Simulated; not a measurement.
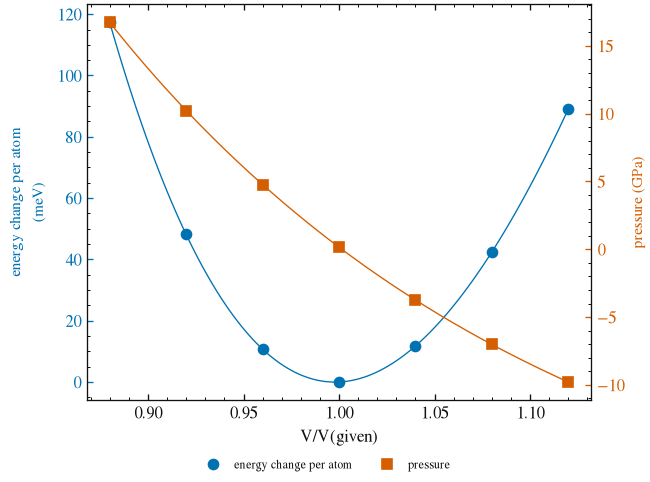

Plotted: energy change per atom and pressure against V/V(given) for Hf, space group Im-3m (No. 229).

Cell as given: a = 3.024 Å, b = 3.024 Å, c = 3.024 Å, α = 109.47°, β = 109.47°, γ = 109.47°; 1 atom.

How it was computed, with an electronic-structure code: plane-wave DFT, scalar-relativistic PAW made under PBE with cores redone for the functional, no dispersion; the given relaxed cell is scaled uniformly, energy at zero smearing counts from the unscaled cell, pressure at the given Fermi-Dirac smearing is positive in compression. Level: PBEsol, no spin polarisation.

- wave cutoff: 420 eV
- smearing width: 0.1 eV
- k mesh: 14×14×14

V(given) is 21.29 Å³/atom.

### How stiff is the solid, and where is its volume at rest?

A third-order Birch–Murnaghan fit gives V0 = 21.25 Å³/atom, B0 = 106 GPa and B′ = 3.3.

### What does the pressure do across the range?

It falls from 16.72 GPa at V/V(given) 0.88 to −9.79 GPa at 1.12, and changes sign near 1.00.

Run times: 7 timed runs behind this (PBEsol equation of state) took 1.1 to 1.6 s of wall time each (median 1.2 s), on 2 threads (processor not recorded). The program was a development build.
